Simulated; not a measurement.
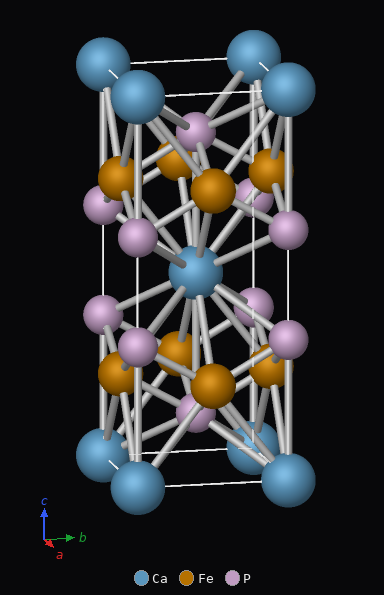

An orthographic ball-and-stick view of the structure, slightly off an axis. The conventional unit cell is outlined; an atom on or near a face, edge or corner is repeated at each equivalent position.

CaFe2P2, ThCr₂Si₂ type, space group I4/mmm (No. 139), a = 3.827 Å, b = 3.827 Å, c = 9.915 Å, α = 90.00°, β = 90.00°, γ = 90.00°. The structure was taken from a structure type known for this compound. Earlier steps of the study, as a rule a relaxation of our own, may have changed the cell and positions, so they can lie some per cent off the listed ones. It was run through an electronic-structure code as a DFT input.

This one geometry was computed with an electronic-structure code (DFT, plane waves, PAW) at four levels of theory: r2SCAN, LDA, PBEsol and PBE with spin-orbit coupling.

Q: Which level gives the highest pressure at this volume, and what does that say about its equilibrium volume?

A: Highest: PBE with spin-orbit coupling (0.0 GPa), which points to the largest equilibrium volume. Lowest, with the smallest volume: LDA (-9.5 GPa). Levels within 0.5 GPa of each other can't be told apart.

Q: How does the band gap change with the level of theory?

A: All levels give a metal.

Q: Collect the results in a table.

A:
| level | cutoff (eV) | k-mesh of the run's cell | gap (eV) | pressure (GPa) | absolute moment (μB/atom) |
| --- | --- | --- | --- | --- | --- |
| r2SCAN | 500 | 10×10×10 | metal | -3.3 | 0.00 |
| LDA | 420 | 10×10×10 | metal | -9.5 | 0.00 |
| PBEsol | 420 | 10×10×10 | metal | -5.4 | 0.00 |
| PBE with spin-orbit coupling | 420 | 10×10×10 | metal | 0.0 | 0.00 |

Gaps are taken on the k-mesh, the band path or extra points of each run.

Wall-clock times with 5 atoms in the input: LDA single point, 9.3 s; PBEsol single point, 9.4 s; r2SCAN single point, 69 s; PBE single point with spin-orbit coupling, 1.9 min. They ran on 4 threads of AMD EPYC 7R43 (Zen 3). Launch command: `dft run input.yaml --threads 4 --pin off --max-ram 7168MiB --backend cpu --events-out ev --progress --plain --runs-dir out`. Each time covers all that its run computed. The hosts were shared with other jobs. The program was a development build.
